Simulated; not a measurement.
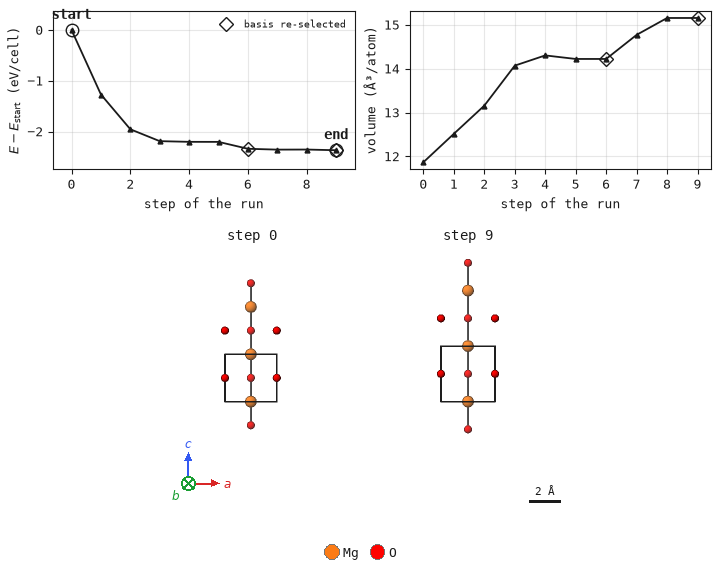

First and last geometry of a relaxation of solid MgO$_{2}$ (a generated structure, set up in P4/mmm) (coarse preliminary run), with the history of the run. A ball-and-stick model of the cell of the calculation, repeated 1 × 1 × 2 with one cell outlined, seen along the b axis.

Computed with DFT PBE, scalar-relativistic, plane waves, PAW. (plane-wave cutoff 420 eV; k-point mesh 6 × 6 × 6; occupations gaussian; smearing width 0.1 eV; collinear spin; cell and atoms relaxed; force threshold 0.04 eV/Å; at most 70 steps)

### What do the curves and the structures tell?

It converged. After 7 accepted moves (9 points after the start) the energy has fallen by 2.369 eV per cell of the calculation. All forces vanish by symmetry, so only the cell relaxes. The pressure goes from 52.23 to 0.21 GPa. At 2 points the geometry stayed and the basis and grid were re-selected for the new cell (energy shift of 0.136 eV per cell of the calculation at most each time). No atom moves by more than 0.005 Å relative to the cell. The volume changes by +27.7 %, with a = b 3.390 → 3.538 Å (+4.4 %), c 3.097 → 3.632 Å (+17.3 %). Near-neighbour distances that change, for instance: Mg–O 1.549 → 1.816 Å. The space group stays P4/mmm (No. 123). Cost: 2.4 min on 1 thread of Intel(R) Xeon(R) Processor @ 2.50GHz (Skylake/Cascade Lake), on a shared host, peak memory 0.34 GiB.

```json
{"step": "0", "E − E(0), meV/atom": "0.00", "pressure, GPa": "52.23", "volume, Å³/atom": "11.867", "note": ""}
{"step": "1", "E − E(0), meV/atom": "-423.79", "pressure, GPa": "30.68", "volume, Å³/atom": "12.515", "note": ""}
{"step": "2", "E − E(0), meV/atom": "-652.03", "pressure, GPa": "14.79", "volume, Å³/atom": "13.157", "note": ""}
{"step": "3", "E − E(0), meV/atom": "-730.06", "pressure, GPa": "3.08", "volume, Å³/atom": "14.069", "note": ""}
{"step": "4", "E − E(0), meV/atom": "-734.54", "pressure, GPa": "-0.33", "volume, Å³/atom": "14.303", "note": ""}
{"step": "5", "E − E(0), meV/atom": "-734.86", "pressure, GPa": "0.03", "volume, Å³/atom": "14.222", "note": ""}
{"step": "6", "E − E(0), meV/atom": "-780.15", "pressure, GPa": "3.78", "volume, Å³/atom": "14.222", "note": "same geometry, new basis"}
{"step": "7", "E − E(0), meV/atom": "-785.71", "pressure, GPa": "1.16", "volume, Å³/atom": "14.771", "note": ""}
{"step": "8", "E − E(0), meV/atom": "-785.15", "pressure, GPa": "0.12", "volume, Å³/atom": "15.156", "note": ""}
{"step": "9", "E − E(0), meV/atom": "-789.70", "pressure, GPa": "0.21", "volume, Å³/atom": "15.156", "note": "same geometry, new basis"}
```

Limits of the set-up: layers or molecules are held without a dispersion correction, so any spacing between them is unreliable.
